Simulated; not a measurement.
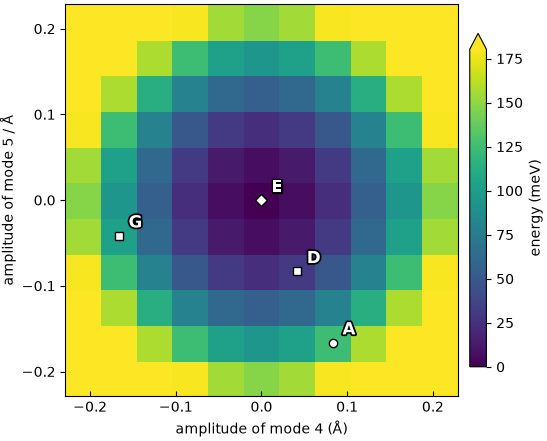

YbPb (P4/mmm, No. 123; 2 atoms in the cell). 
- The energy is mapped over two normal modes frozen in (zone-centre modes of the 2-atom cell of this scan).
- Coordinates scanned: (1) amplitude of mode 4 (77 cm⁻¹), largest displacement; (2) amplitude of mode 5 (77 cm⁻¹), largest displacement.
- Nothing is relaxed (the cell and all other modes fixed).
- The grid has 11 × 11 points; 21 points were computed and 100 follow by symmetry.
- Points are written as (first, second).
- Energies are in meV per cell, from the lowest grid point.
- Method: DFT PBEsol, scalar-relativistic, plane waves, PAW. Settings: cutoff 420 eV, k-mesh 12×12×10 in the order of the run's cell vectors, gaussian smearing 0.15 eV, no spin polarisation.

Drawn: one coloured cell a grid point, one colour for all values above the top of the scale, lettered points.

> What kind of point is each of A, D, E, G: minimum, saddle, maximum or slope?

A: on a slope; D: on a slope; E: minimum; G: on a slope. (In these two coordinates alone; a stationary point may lie a little off the grid point.)

> Rank the lettered points by energy, lowest first.

E (0 meV), D (30 meV), G (102 meV), A (123 meV).

Time and hardware: the run behind this (2 atoms in its input) took 7.8 min of wall time on 2 threads of Arm Neoverse V2. Launch command: `dft run input.yaml --threads 2 --pin off --max-ram 5120MiB --backend cpu --events-out ev --progress --plain --runs-dir out`. The host was shared with other jobs. The program was a development build.
